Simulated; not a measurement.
Geometry relaxation of Si₂C (part 3 of 3)

The same run, continued: Si₂C (P-62m, 6 atoms in the cell); DFT PBE, scalar-relativistic, plane waves, PAW, no spin polarisation; cutoff 420 eV, 12×12×10 k-mesh, Gaussian smearing of 0.1 eV. The structure was made by a generator, so it may or may not be a known phase.

Geometry of the input (Å; fractional positions):
```
4.4705  0.0000  0.0000
-2.2353  3.8716  0.0000
0.0000  0.0000  3.9511
Si 0.0000  0.0000  0.0000
Si 0.3567  0.0000  0.5000
Si -0.0000  0.3567  0.5000
Si 0.6433  0.6433  0.5000
C  0.6667  0.3333  0.0000
C  0.3333  0.6667  0.0000
```

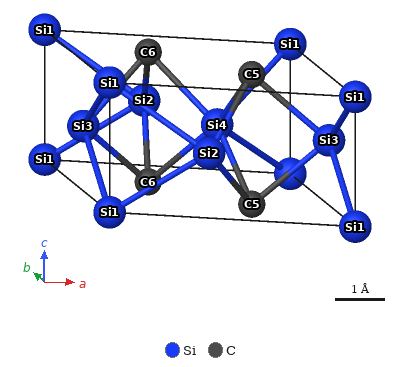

Figure 1. The geometry at step 10 of the log (ball-and-stick view of the cell of the calculation, seen slightly off an axis; atoms are numbered from 1 in the order of the input).

Trajectory as extended XYZ, continued:
```
6
Lattice="4.5683 0.0000 0.0000 -2.2842 3.9563 0.0000 0.0000 0.0000 3.8044" Properties=species:S:1:pos:R:3:forces:R:3 step=3 energy=-3035.23090 pressure_GPa=-0.33
Si    0.0000    0.0000    0.0000    0.0000   0.0000   0.0000
Si    1.6528    0.0000    1.9022    0.1767   0.0000   0.0000
Si   -0.8264    1.4314    1.9022   -0.0883   0.1530   0.0000
Si    1.4578    2.5249    1.9022   -0.0883  -0.1530   0.0000
C     2.2842    1.3188    0.0000    0.0000   0.0000   0.0000
C     0.0000    2.6375    0.0000    0.0000   0.0000   0.0000
6
Lattice="4.6907 0.0000 0.0000 -2.3454 4.0623 0.0000 0.0000 0.0000 3.6116" Properties=species:S:1:pos:R:3:forces:R:3 step=4 energy=-3035.67488 pressure_GPa=-0.64
Si    0.0000    0.0000    0.0000    0.0000   0.0000   0.0000
Si    1.7369    0.0000    1.8058    0.4321   0.0000   0.0000
Si   -0.8684    1.5042    1.8058   -0.2160   0.3742   0.0000
Si    1.4769    2.5581    1.8058   -0.2160  -0.3742   0.0000
C     2.3454    1.3541    0.0000    0.0000   0.0000   0.0000
C     0.0000    2.7082    0.0000    0.0000   0.0000   0.0000
6
Lattice="4.7968 0.0000 0.0000 -2.3984 4.1542 0.0000 0.0000 0.0000 3.4191" Properties=species:S:1:pos:R:3:forces:R:3 step=5 energy=-3036.30312 pressure_GPa=-0.30
Si    0.0000    0.0000    0.0000    0.0000   0.0000   0.0000
Si    1.8231    0.0000    1.7095    0.3576   0.0000   0.0000
Si   -0.9116    1.5789    1.7095   -0.1788   0.3097   0.0000
Si    1.4869    2.5753    1.7095   -0.1788  -0.3097   0.0000
C     2.3984    1.3847    0.0000    0.0000   0.0000   0.0000
C     0.0000    2.7695    0.0000    0.0000   0.0000   0.0000
6
Lattice="4.8914 0.0000 0.0000 -2.4457 4.2361 0.0000 0.0000 0.0000 3.2257" Properties=species:S:1:pos:R:3:forces:R:3 step=6 energy=-3037.20613 pressure_GPa=0.35
Si    0.0000    0.0000    0.0000    0.0000   0.0000   0.0000
Si    1.8985    0.0000    1.6128    0.3804   0.0000   0.0000
Si   -0.9493    1.6442    1.6128   -0.1902   0.3294   0.0000
Si    1.4964    2.5919    1.6128   -0.1902  -0.3294   0.0000
C     2.4457    1.4120    0.0000    0.0000   0.0000   0.0000
C     0.0000    2.8241    0.0000    0.0000   0.0000   0.0000
6
Lattice="4.9798 0.0000 0.0000 -2.4899 4.3126 0.0000 0.0000 0.0000 3.0322" Properties=species:S:1:pos:R:3:forces:R:3 step=7 energy=-3038.41412 pressure_GPa=1.47
Si    0.0000    0.0000    0.0000    0.0000   0.0000   0.0000
Si    1.9630    0.0000    1.5161    0.3083   0.0000   0.0000
Si   -0.9815    1.7000    1.5161   -0.1542   0.2670   0.0000
Si    1.5084    2.6126    1.5161   -0.1542  -0.2670   0.0000
C     2.4899    1.4375    0.0000    0.0000   0.0000   0.0000
C     0.0000    2.8751    0.0000    0.0000   0.0000   0.0000
6
Lattice="5.0656 0.0000 0.0000 -2.5328 4.3869 0.0000 0.0000 0.0000 2.8387" Properties=species:S:1:pos:R:3:forces:R:3 step=8 energy=-3039.58391 pressure_GPa=5.92
Si    0.0000    0.0000    0.0000    0.0000   0.0000   0.0000
Si    2.0184    0.0000    1.4193    0.4848   0.0000   0.0000
Si   -1.0092    1.7480    1.4193   -0.2424   0.4198   0.0000
Si    1.5236    2.6389    1.4193   -0.2424  -0.4198   0.0000
C     2.5328    1.4623    0.0000    0.0000   0.0000   0.0000
C     0.0000    2.9246    0.0000    0.0000   0.0000   0.0000
6
Lattice="5.2339 0.0000 0.0000 -2.6170 4.5327 0.0000 0.0000 0.0000 2.6459" Properties=species:S:1:pos:R:3:forces:R:3 step=9 energy=-3039.87942 pressure_GPa=8.22
Si    0.0000    0.0000    0.0000    0.0000   0.0000   0.0000
Si    2.1294    0.0000    1.3230    0.3786   0.0000   0.0000
Si   -1.0647    1.8441    1.3230   -0.1893   0.3278   0.0000
Si    1.5522    2.6886    1.3230   -0.1893  -0.3278   0.0000
C     2.6170    1.5109    0.0000    0.0000   0.0000   0.0000
C     0.0000    3.0218    0.0000    0.0000   0.0000   0.0000
6
Lattice="5.2754 0.0000 0.0000 -2.6377 4.5687 0.0000 0.0000 0.0000 2.7522" Properties=species:S:1:pos:R:3:forces:R:3 step=10 energy=-3039.99628 pressure_GPa=-2.51
Si    0.0000    0.0000    0.0000    0.0000   0.0000   0.0000
Si    2.1361    0.0000    1.3761    0.3395   0.0000   0.0000
Si   -1.0681    1.8499    1.3761   -0.1698   0.2940   0.0000
Si    1.5697    2.7187    1.3761   -0.1698  -0.2940   0.0000
C     2.6377    1.5229    0.0000    0.0000   0.0000   0.0000
C     0.0000    3.0458    0.0000    0.0000   0.0000   0.0000
6
Lattice="5.2628 0.0000 0.0000 -2.6314 4.5577 0.0000 0.0000 0.0000 2.7443" Properties=species:S:1:pos:R:3:forces:R:3 step=11 energy=-3040.02532 pressure_GPa=-1.36
Si    0.0000    0.0000    0.0000    0.0000   0.0000   0.0000
Si    2.1756    0.0000    1.3722    0.0008   0.0000   0.0000
Si   -1.0878    1.8841    1.3722   -0.0004   0.0007   0.0000
Si    1.5436    2.6736    1.3722   -0.0004  -0.0007   0.0000
C     2.6314    1.5192    0.0000    0.0000   0.0000   0.0000
C     0.0000    3.0385    0.0000    0.0000   0.0000   0.0000
6
Lattice="5.2546 0.0000 0.0000 -2.6273 4.5507 0.0000 0.0000 0.0000 2.7324" Properties=species:S:1:pos:R:3:forces:R:3 step=12 energy=-3040.02864 pressure_GPa=-0.05
Si    0.0000    0.0000    0.0000    0.0000   0.0000   0.0000
Si    2.1742    0.0000    1.3662   -0.0038   0.0000   0.0000
Si   -1.0871    1.8829    1.3662    0.0019  -0.0033   0.0000
Si    1.5402    2.6677    1.3662    0.0019   0.0033   0.0000
C     2.6273    1.5169    0.0000    0.0000   0.0000   0.0000
C     0.0000    3.0338    0.0000    0.0000   0.0000   0.0000
6
Lattice="5.2543 0.0000 0.0000 -2.6272 4.5504 0.0000 0.0000 0.0000 2.7320" Properties=species:S:1:pos:R:3:forces:R:3 step=13 energy=-3040.02867 pressure_GPa=-0.00
Si    0.0000    0.0000    0.0000    0.0000   0.0000   0.0000
Si    2.1736    0.0000    1.3660    0.0001   0.0000   0.0000
Si   -1.0868    1.8823    1.3660    0.0000   0.0001   0.0000
Si    1.5404    2.6680    1.3660    0.0000  -0.0001   0.0000
C     2.6272    1.5168    0.0000    0.0000   0.0000   0.0000
C     0.0000    3.0336    0.0000    0.0000   0.0000   0.0000
6
Lattice="5.2543 0.0000 0.0000 -2.6272 4.5504 0.0000 0.0000 0.0000 2.7320" Properties=species:S:1:pos:R:3:forces:R:3 step=14 energy=-3040.11467 pressure_GPa=1.12
Si    0.0000    0.0000    0.0000    0.0000   0.0000   0.0000
Si    2.1736    0.0000    1.3660   -0.0011   0.0000   0.0000
Si   -1.0868    1.8823    1.3660    0.0005  -0.0009   0.0000
Si    1.5404    2.6680    1.3660    0.0005   0.0009   0.0000
C     2.6272    1.5168    0.0000    0.0000   0.0000   0.0000
C     0.0000    3.0336    0.0000    0.0000   0.0000   0.0000
6
Lattice="5.2723 0.0000 0.0000 -2.6361 4.5659 0.0000 0.0000 0.0000 2.7318" Properties=species:S:1:pos:R:3:forces:R:3 step=15 energy=-3040.11682 pressure_GPa=0.11
Si    0.0000    0.0000    0.0000    0.0000   0.0000   0.0000
Si    2.1827    0.0000    1.3659   -0.0002   0.0000   0.0000
Si   -1.0913    1.8903    1.3659    0.0001  -0.0001   0.0000
Si    1.5448    2.6757    1.3659    0.0001   0.0001   0.0000
C     2.6361    1.5220    0.0000    0.0000   0.0000   0.0000
C     0.0000    3.0440    0.0000    0.0000   0.0000   0.0000
6
Lattice="5.2750 0.0000 0.0000 -2.6375 4.5683 0.0000 0.0000 0.0000 2.7313" Properties=species:S:1:pos:R:3:forces:R:3 step=16 energy=-3040.11681 pressure_GPa=0.00
Si    0.0000    0.0000    0.0000    0.0000   0.0000   0.0000
Si    2.1842    0.0000    1.3656   -0.0001   0.0000   0.0000
Si   -1.0921    1.8916    1.3656    0.0001  -0.0001   0.0000
Si    1.5454    2.6767    1.3656    0.0001   0.0001   0.0000
C     2.6375    1.5228    0.0000    0.0000   0.0000   0.0000
C     0.0000    3.0455    0.0000    0.0000   0.0000   0.0000
6
Lattice="5.2750 0.0000 0.0000 -2.6375 4.5683 0.0000 0.0000 0.0000 2.7313" Properties=species:S:1:pos:R:3:forces:R:3 step=17 energy=-3040.11738 pressure_GPa=0.01
Si    0.0000    0.0000    0.0000    0.0000   0.0000   0.0000
Si    2.1842    0.0000    1.3656    0.0000   0.0000   0.0000
Si   -1.0921    1.8916    1.3656    0.0000   0.0000   0.0000
Si    1.5454    2.6767    1.3656    0.0000   0.0000   0.0000
C     2.6375    1.5228    0.0000    0.0000   0.0000   0.0000
C     0.0000    3.0455    0.0000    0.0000   0.0000   0.0000
```

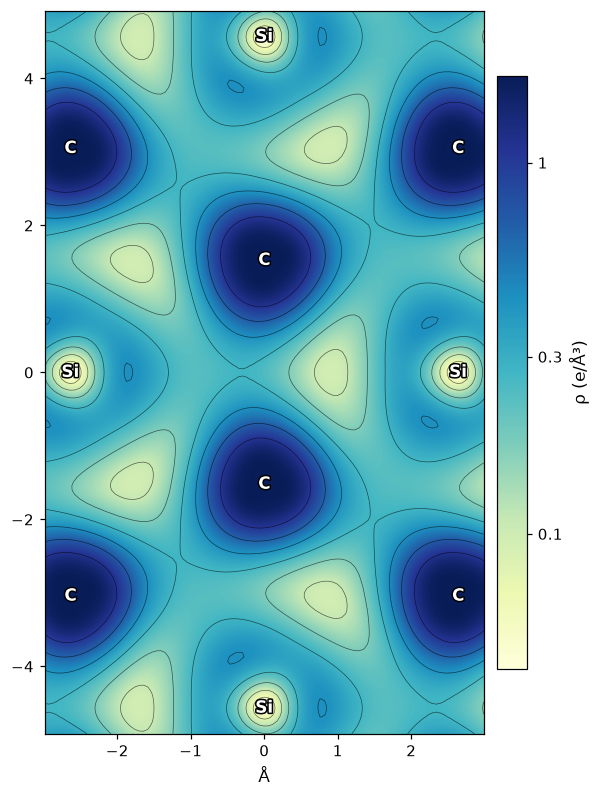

Figure 2. Valence charge density (pseudo) on the (001) plane of the conventional cell. The section cuts through Si and C sites. Away from the nuclei the density in this plane falls to 0.09 e/Å³ at its lowest. In a PAW calculation such maps are meaningful between the atoms, not at the nuclei.

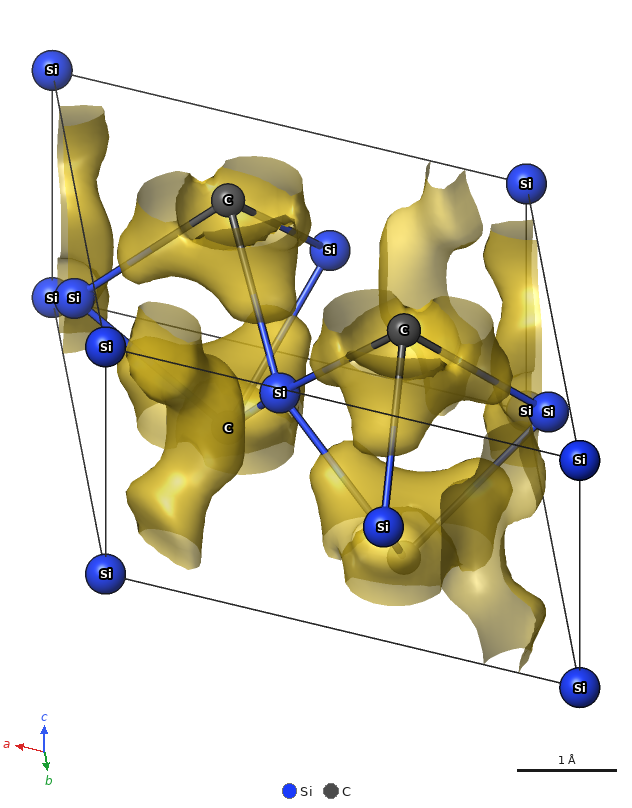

Figure 3. Isosurface of the electron localisation function at 0.7 (yellow), seen at an oblique angle. Only the valence region is drawn (cores and ρ < 0.01 e/Å³ removed). Sticks mark near contacts. The outline is the cell set on symmetry axes.

Summary:

| quantity | value |
| --- | --- |
| outcome | converged |
| space group (tolerance 0.01 Å) | P-62m (189) |
| electrons treated | 24 |
| free energy | −3040.1174 eV |
| Fermi energy | 11.725 eV |
| gap on the k-point mesh | none (metallic) |
| pressure | 0.01 GPa |
| final volume | 65.82 Å³ |
| largest force (length of the vector) at the end | under 0.001 eV/Å |
| final cell | a = 5.275 Å, b = 5.275 Å, c = 2.731 Å, α = 90.00°, β = 90.00°, γ = 120.00° |
| wall time | 9.6 min |
| peak memory | 0.48 GiB |

Hardware used: one thread of Intel Xeon at 2.5 GHz (Skylake/Cascade Lake). The host was shared, and the program was a development build.
